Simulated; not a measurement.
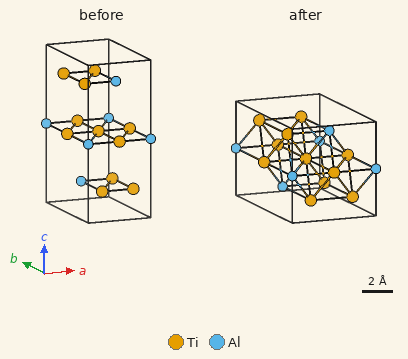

The structure of crystalline Ti3Al (a generated structure, set up in R-3m) (coarse preliminary run) before (left) and after (right) a relaxation, at one scale.

The picture is a ball-and-stick view of the conventional cell (3 times the calculation's cell), seen from a free direction. Lengths and directions refer to the drawn axes.

The calculation used DFT PBE, scalar-relativistic, plane waves, PAW. (plane-wave cutoff 420 eV; k-point mesh 6 × 6 × 6; occupations gaussian; smearing width 0.1 eV; no spin polarisation; cell and atoms relaxed; force threshold 0.04 eV/Å; at most 70 steps)

Question: What changed between the two?

Answer: Over 13 accepted moves (15 points after the start) the energy falls by 15.322 eV per cell of the calculation. All forces vanish by symmetry, so only the cell relaxes. The pressure goes from 77.90 to 0.06 GPa. At 2 points the geometry stayed and the basis and grid were re-selected for the new cell (energy shift of 0.586 eV per cell of the calculation at most each time). No atom moves by more than 0.005 Å relative to the cell. Cell: a = b 4.281 → 5.728 Å (+33.8 %), c 11.764 → 7.015 Å (−40.4 %). Volume +6.8 %. Some distances before and after: Ti–Ti 4.111 → 2.864 Å, Al–Ti 4.111 → 2.864 Å, Ti–Ti 2.140 → 2.864 Å, Al–Ti 2.140 → 2.864 Å. New near contacts form: Al–Ti (4.11 → 2.86 Å), Ti–Ti (4.11 → 2.86 Å). The space group (tolerance 0.01 Å) goes from R-3m (No. 166) to Pm-3m (No. 221).

Cost: the PBE cell relaxation behind this (4 atoms in its input) took 25 s (wall time) on one thread of Intel Xeon Platinum 8559C (Emerald Rapids), with a peak memory of 0.42 GiB. Command: `dft run input.yaml --threads 1 --pin off --max-ram 2560MiB --backend cpu --events-out ev --progress --plain --runs-dir out`. The host was shared, and the program was a development build.
